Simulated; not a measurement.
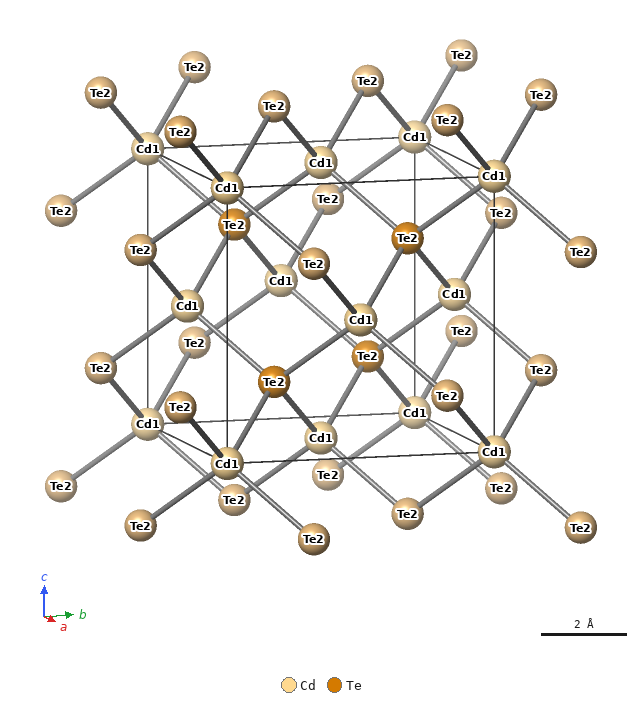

*The input geometry (ball-and-stick view of the cell 4 times as large as that of the calculation, set on its symmetry axes, seen slightly off an axis; neighbours outside the cell are drawn fainter; atoms are numbered from 1 in the order of the input).*

Near neighbours in the crystal (not all of them lie inside the picture): Cd has 4 Te at 2.84 Å; Te has 4 Cd at 2.84 Å.

# Run report: CdTe, single-point calculation

The run: single-point calculation of CdTe (F-43m, 2 atoms in the cell). Method and program: DFT, PBE, plane waves, PAW, no spin polarisation.

The structure was built on a prototype by a generator. The geometry comes from this level: r2SCAN. Figures and captions count atoms from 1; the log counts them from 0 in places.

### Input
```yaml
crystal:
  lattice:
    - [0.0, 3.2799551172, 3.2799551172]
    - [3.2799551172, 0.0, 3.2799551172]
    - [3.2799551172, 3.2799551172, 0.0]
  atoms:
    - { symbol: Cd, position: [0.0, 0.0, 0.0] }
    - { symbol: Te, position: [0.25, 0.25, 0.25] }
kpoints:
  mp_grid: { grid: [4, 4, 4] }
hamiltonian:
  xc: pbe
scf:
  occupations: { method: fixed }
  n_extra_bands: 4
output:
  forces: true
  stress: true
  eigenvalues: true
  write_density: true
  write_potential: true
  elf: true
  volumetric_format: npy
```

Launched with:
```bash
dft run input.yaml --threads 4 --pin off --max-ram 3686MiB --backend cpu --events-out ev --progress --plain --runs-dir out
```

### The program's output
```
scf.n_extra_bands = 4 over 18 filled bands (N_el = 36.0): the run solves 22 bands
Engine: dft, aarch64-unknown-linux-gnu
Pseudopotentials: kind: paw
Pseudopotential: Cd, paw, valence charge 20, recommended cutoff 420 eV (normal), Cd.paw
Pseudopotential: Te, paw, valence charge 16, recommended cutoff 420 eV (normal), Te.paw
Functional definition: PBE
  parameter kappa = 0.804
  parameter beta = 0.06672455060314922
  exchange = pbe_x(kappa = kappa, mu = beta*pi^2/3)
  correlation = pbe_c(beta = beta)
Crystal: 2 atoms, lattice volume = 70.572 Å³
Basis set: ecut = 420 eV, 1411 PW (Γ), exchange–correlation on 64×64×64 points (8 copies of the dense FFT grid, shifted against one another)
Bands: 22, of which v1, the nominal top of the filled ones, is band 18 counted from 1 (17 counted from 0)
Symmetry: 24 space group operations
Space group: F-43m (ITA 216), of the structure as read, at distance tolerance 4.1e-5 Å
k-points: 8 of 64 (time reversal used)
Non-local potential: Cd, projectors of the file, l = 0: 3, l = 1: 2, l = 2: 2, l = 3: 1
Non-local potential: Te, projectors of the file, l = 0: 2, l = 1: 2, l = 2: 2, l = 3: 2
PAW form: soft (Blöchl's): semilocal exchange-correlation on the pseudo side does not see the compensation charge
PAW one-centre angular grid: Cd, 590 points (default); XC on 64 Gauss nodes
PAW one-centre angular grid: Te, 590 points (default); XC on 64 Gauss nodes
Initial density: superposition of atomic densities (neutral atoms: chi_scale 0, normalization atom), corrected by the library's trained network
Initial wavefunctions: pseudopotential atomic-orbital guess
Functional: x = pbe(κ = 0.804, μ = 0.2195149727645171), c = pbe(β = 0.06672455060314922)
SCF iter   1: F=—  HF=-15235.274096 eV  |F-HF|=—  |Δ(HF+E_count)|=         —  Δρ=7.00e-4  dr2=7.04e-4  ethr=1.77e-3  ⟨swp⟩=4.8  Hψ=683  notcnv=0  defer=10
preconditioner: auto → none  [insulator: Δε(μ)=0.640 eV  Ē_g=11.226 eV  n_scr=14 (ndim 8)  ℏωp=18.8 eV  f_vac=0.199  ε∞_Penn≈3.8]
SCF iter   2: F=—  HF=-15235.274195 eV  |F-HF|=—  |Δ(HF+E_count)|=   9.94e-5  Δρ=3.06e-4  dr2=5.67e-5  ethr=1.95e-6  ⟨swp⟩=4.0  Hψ=480  notcnv=0  defer=12
SCF iter   3: F=—  HF=-15235.274270 eV  |F-HF|=—  |Δ(HF+E_count)|=   7.52e-5  Δρ=1.08e-4  dr2=5.95e-6  ethr=1.58e-7  ⟨swp⟩=2.1  Hψ=319  notcnv=0  defer=12
SCF iter   4: F=—  HF=-15235.274297 eV  |F-HF|=—  |Δ(HF+E_count)|=   2.73e-5  Δρ=4.51e-5  dr2=1.13e-6  ethr=1.65e-8  ⟨swp⟩=2.0  Hψ=256  notcnv=0  defer=14
iter 5 did not close the SCF: its close was put off for the readings that it lacked (scf_convergence_deferred on its scf_iter line)
SCF iter   5: F=-15235.274309 eV  HF=-15235.274308 eV  |F-HF|=6.59e-7  |Δ(HF+E_count)|=   1.04e-5  Δρ=1.06e-5  dr2=6.03e-8  ethr=3.14e-9  ⟨swp⟩=2.0  Hψ=256  notcnv=0  defer=16
SCF iter   6: F=-15235.274309 eV  HF=-15235.274309 eV  |F-HF|=7.57e-9  |Δ(HF+E_count)|=   7.62e-7  Δρ=1.66e-6  dr2=2.72e-9  ethr=1.68e-10  ⟨swp⟩=10.4  Hψ=1336  notcnv=0
SCF 1 converged in 6 iterations: F = -15235.274309 eV  dr2 = 2.72e-9
  greatest PAW one-centre occupation: 1.000 electrons in one spin orbital (limit 2), on the Cd atom at site 0 (counted from 0), in its partial waves of l = 0
```

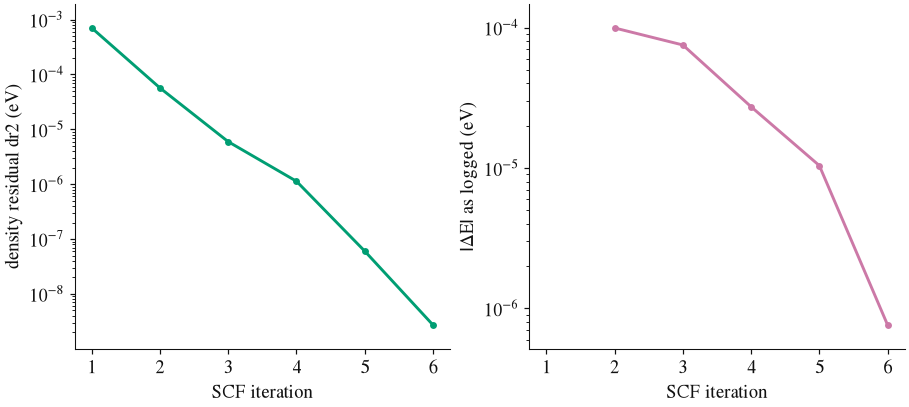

*Convergence of the self-consistent field: density residual dr2 and size of the energy change against the SCF iteration.*

The residual falls at every step.

```
SCF converged after 6 iterations
Free energy (F): -15235.274309 eV
Harris-Foulkes:  -15235.274309 eV  (|F-HF|=7.57e-9)
Internal energy: -15235.274309 eV  (E = F + TS)
E sigma→0 (E₀):  -15235.274309 eV
Fermi energy:    6.982746 eV
--- Per-component energies (eV) ---
  E_band       = -803.924644
  E_kinetic    = 685.214245
  E_local      = -5499.078960  (includes V_loc(G=0)·N_el)
  E_nonlocal   = -276.639349
  E_hartree    = 2766.468558
  E_xc         = -300.772396
  E_vxc        = -325.424361  (∫ρ·V_xc dr)
  E_paw        = -8746.096690  (= ΣΔE_a)
  E_vpaw       = -920.935966  (= ΣTr[D̂ρ^β])
  E_aug_tail   = -0.000164  (compensation charges beyond the density's cutoff)
  E_ewald      = -3864.369553
  E_smearing   = -0.000000  (= −TS)
  E_closure    = -0.000000  (closes the sum)
  Σ components = -15235.274309   (vs F -15235.274309, Δ=0.00e0)
--- Forces (eV/Å), atoms counted from 1 ---
  atom   1  Cd     0.00000000    -0.00000000     0.00000000
  atom   2  Te    -0.00000000     0.00000000     0.00000000
  max |Σ_I F_I| component: 1.78e-16 eV/Å
--- Stress (GPa, compression-positive) ---
        1.194878      -0.000000      -0.000000
       -0.000000       1.194878       0.000000
       -0.000000       0.000000       1.194878
  P = ⅓ Tr σ = 1.1949 GPa (11.949 kbar)
--- Band table (eV; the first three rows and the last of 8) ---
  k-point 0: bands = ["-95.0812", "-56.1441", "-56.1441", "-56.1441", "-28.9284", "-28.9284", "-28.9284", "-28.9216", "-28.9216", "-3.9840", "-1.2081", "-1.2081", "-1.2081", "-0.9753", "-0.9753", "6.9827", "6.9827", "6.9827", "7.6330", "11.6040", "11.6040", "11.6040"]
  k-point 1: bands = ["-95.0812", "-56.1441", "-56.1441", "-56.1441", "-28.9284", "-28.9283", "-28.9283", "-28.9215", "-28.9215", "-3.8007", "-1.1760", "-1.1760", "-1.0191", "-0.9755", "-0.9755", "4.3479", "6.5841", "6.5841", "8.9000", "12.1333", "12.1333", "12.2735"]
  k-point 2: bands = ["-95.0811", "-56.1441", "-56.1441", "-56.1441", "-28.9285", "-28.9282", "-28.9282", "-28.9214", "-28.9214", "-3.6210", "-1.1513", "-1.1513", "-0.9671", "-0.9671", "-0.6474", "2.7570", "6.2592", "6.2592", "8.7562", "12.1858", "12.1858", "14.0082"]
  k-point 7: bands = ["-95.0811", "-56.1441", "-56.1441", "-56.1441", "-28.9284", "-28.9283", "-28.9279", "-28.9215", "-28.9213", "-3.5122", "-1.0983", "-1.0921", "-1.0007", "-0.9743", "-0.4479", "2.9619", "4.8005", "4.9340", "11.1014", "11.6712", "12.4905", "13.3079"]
```

### File rho_z.tsv
```
# z_ang	rho[e/angstrom^3]
# format = dft-planar-average/11
# lattice	0.000000000	3.279955117	3.279955117
# lattice	3.279955117	0.000000000	3.279955117
# lattice	3.279955117	3.279955117	0.000000000
# sites	2
# site	48	0.000000000	0.000000000	0.000000000
# site	52	1.639977559	1.639977559	1.639977559
0.000000	1.218809e0
0.144955	1.188402e0
0.289910	1.071295e0
0.434865	9.336065e-1
0.579820	8.390664e-1
0.724775	8.151504e-1
0.869729	8.453329e-1
1.014684	8.842918e-1
1.159639	8.845435e-1
1.304594	8.200644e-1
1.449549	6.951705e-1
1.594504	5.376927e-1
1.739459	3.838282e-1
1.884414	2.625883e-1
2.029369	1.846622e-1
2.174324	1.408223e-1
2.319279	1.138499e-1
2.464233	9.346944e-2
2.609188	7.786968e-2
2.754143	6.680202e-2
2.899098	5.978132e-2
3.044053	5.695475e-2
3.189008	5.890013e-2
3.333963	6.737873e-2
3.478918	8.629822e-2
3.623873	1.240333e-1
3.768828	1.954276e-1
3.913782	3.170970e-1
4.058737	4.964903e-1
4.203692	7.203624e-1
4.348647	9.505284e-1
4.493602	1.133138e0
```

### File v_z.tsv
```
# z_ang	v_es[eV]	v_tot[eV]
# format = dft-planar-average/11
# xc	pbe
# density_cutoff_ev	1680
# datasets	Cd=:simpson_from_first_knot:soft	Te=:simpson_from_first_knot:soft
# lattice	0.000000000	3.279955117	3.279955117
# lattice	3.279955117	0.000000000	3.279955117
# lattice	3.279955117	3.279955117	0.000000000
# sites	2
# site	48	0.000000000	0.000000000	0.000000000
# site	52	1.639977559	1.639977559	1.639977559
0.000000	2.934607e0	-7.727536e0
0.144955	2.207546e0	-8.729989e0
0.289910	1.876890e0	-9.219353e0
0.434865	2.092055e0	-9.079351e0
0.579820	2.855039e0	-8.310710e0
0.724775	4.050258e0	-7.018239e0
0.869729	5.458672e0	-5.415304e0
1.014684	6.779597e0	-3.818523e0
1.159639	7.703361e0	-2.573272e0
1.304594	8.039924e0	-1.889520e0
1.449549	7.850581e0	-1.700320e0
1.594504	7.427287e0	-1.693233e0
1.739459	7.077120e0	-1.552286e0
1.884414	7.020600e0	-1.078120e0
2.029369	7.367266e0	-2.050378e-1
2.174324	8.086638e0	9.986304e-1
2.319279	8.991690e0	2.347695e0
2.464233	9.795910e0	3.556887e0
2.609188	1.030959e1	4.419892e0
2.754143	1.057280e1	4.967267e0
2.899098	1.066448e1	5.228373e0
3.044053	1.060227e1	5.207856e0
3.189008	1.039586e1	4.985750e0
3.333963	1.001705e1	4.485908e0
3.478918	9.417517e0	3.542234e0
3.623873	8.636747e0	2.223502e0
3.768828	7.782873e0	7.232726e-1
3.913782	6.937117e0	-8.222582e-1
4.058737	6.130583e0	-2.327287e0
4.203692	5.355241e0	-3.771180e0
4.348647	4.596747e0	-5.140396e0
4.493602	3.795759e0	-6.459994e0
```

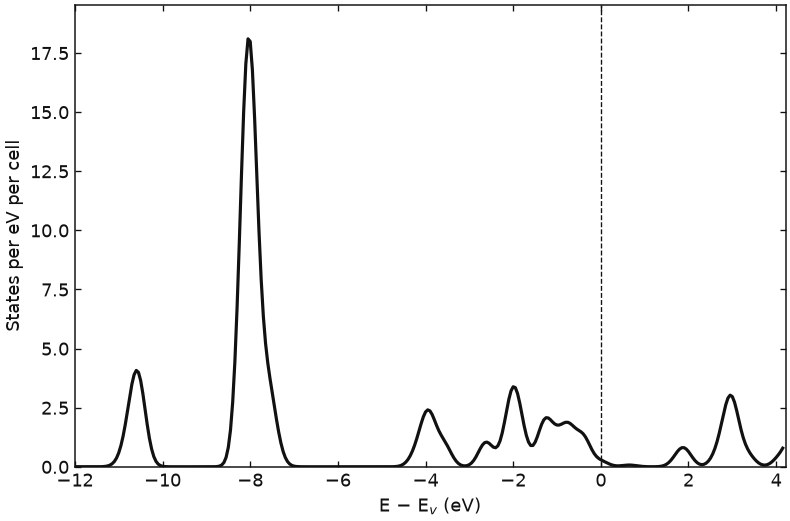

*Density of states (the curve is built from the levels of the k mesh with Gaussians 0.4 eV wide, which also blur the band edges), with energies from the valence-band top.*

There is a gap of 0.65 eV on the k-point mesh. Small ripples come from the finite k-point mesh.

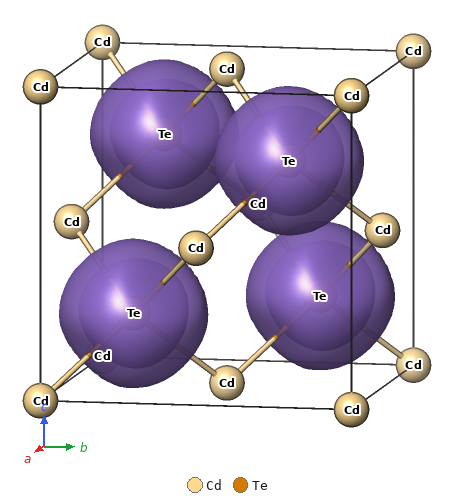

*Isosurface of the ELF at 0.6 (purple), seen slightly off an axis. Core shells and regions of very low density are left out. Sticks mark near contacts. The outline is the cell set on symmetry axes.*

Values along some short contacts: Cd–Te (2.84 Å): the ELF is about 0.50 at the midpoint. The fields are those of the smooth PAW valence density.

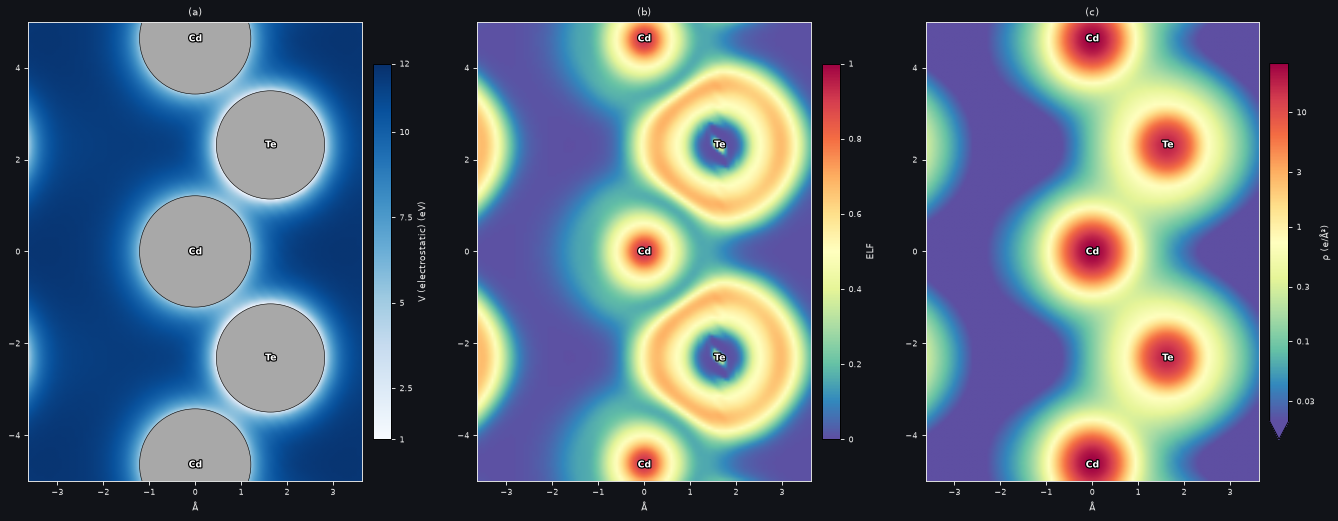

*(a) electrostatic potential energy of an electron; (b) electron localisation function; (c) valence pseudo-density on the (011) plane of the conventional cell. Grey discs, where drawn, cover atomic cores.*

The plane passes through Cd and Te nuclei. Cd–Te (2.84 Å): the density is about 0.34 e/Å³ at the midpoint; the ELF is about 0.50 at the midpoint. Away from the nuclei the density in this plane falls to 0.006 e/Å³ at its lowest. The strong features right at Cd lie inside the PAW spheres (semicore, d or f shells) and say nothing about bonding. Outside the cores the potential energy rises away from the atoms and is highest about 2.8 Å from the nearest atoms; outside the discs it spans about 10 eV, and its zero is arbitrary.

### Key numbers

- outcome: converged
- space group (tolerance 0.01 Å): F-43m (216)
- electrons treated: 36
- free energy: −15235.2743 eV
- Fermi energy: 6.983 eV
- gap on the k-point mesh: 0.65 eV
- pressure: 1.19 GPa
- largest force (length of the vector): under 0.001 eV/Å
- hardware: 4 threads of Arm Neoverse N1, 98 GiB of memory available, shared host
- wall time: 1.4 s (CPU time 3.4 s)
- peak memory: 0.36 GiB

Spin-orbit coupling is left out, which matters for Te.
